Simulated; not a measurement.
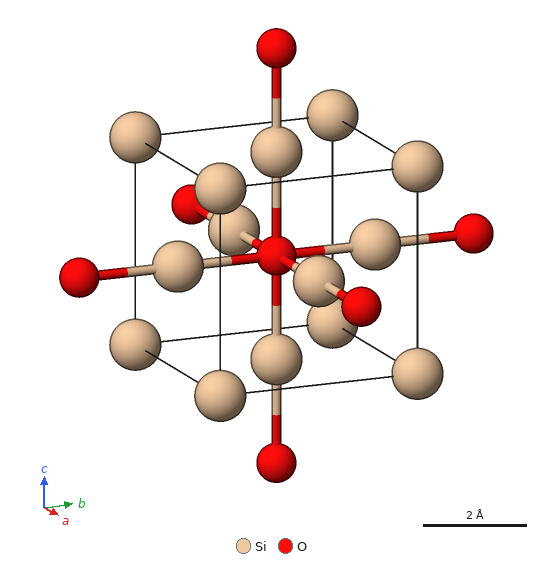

Ball-and-stick drawing of the structure, looking slightly off an axis. One conventional unit cell is framed, with atoms on its boundary repeated. Atoms of adjacent cells appear where they bond to atoms in the box. Cell: a = 4.18 Å, b = 4.18 Å, c = 4.18 Å, α = 90.00°, β = 90.00°, γ = 90.00°.

The model was built from a structure type filled with these elements by a generator (whether the compound takes this form wasn't checked). Earlier steps of the study, as a rule a relaxation of our own, may have changed the cell and positions, so they can lie some per cent off the listed ones. It was run through an electronic-structure code as a DFT input.

In words:

Answer. Chemical formula Si$_{4}$O. The symmetry is that of Pm-3m (No. 221), on a primitive cubic lattice. There are 5 atoms in the cell: 4 Si, 1 O. O is surrounded by six Si in an octahedral arrangement at about 2.1 Å. Si takes two kinds of site: 1a with no bonds drawn; 3c with two O in a linear arrangement at about 2.1 Å. The bonds build a three-dimensional framework; some Si atoms get no bond from the drawing's distance rule.

The numbers come from DFT PBE, scalar-relativistic, plane waves, PAW, using an energy cutoff of 420 eV, Brillouin-zone sampling on a 10×10×10 mesh, Gaussian smearing of 0.1 eV, no spin polarisation.

Metal or not?

Answer. No gap: in this calculation bands cross the Fermi level.

What does a Bader analysis give?

Answer. Si +0.02 to +0.56 e; O -1.70 e.

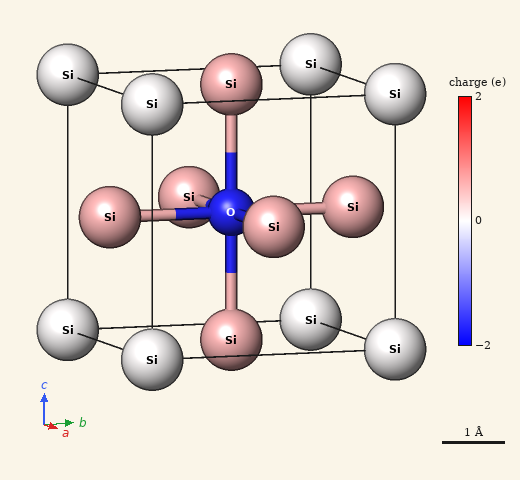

The atoms coloured by those charges. The run's cell of 5 atoms is drawn.

Does this geometry sit at a stationary point of the energy?

Answer. Yes. All forces vanish to within 0.01 eV/Å. The pressure is 0.0 GPa, close to zero.

The PBE single point behind this (5 atoms in its input) took 1.7 min (wall time) on one thread of Intel Xeon at 2.5 GHz (Skylake/Cascade Lake), with a peak memory of 0.4 GiB. The command was `dft run input.yaml --threads 1 --pin off --max-ram 2560MiB --backend cpu --events-out ev --progress --plain --runs-dir out`. The host was shared with other jobs. The program was a development build.
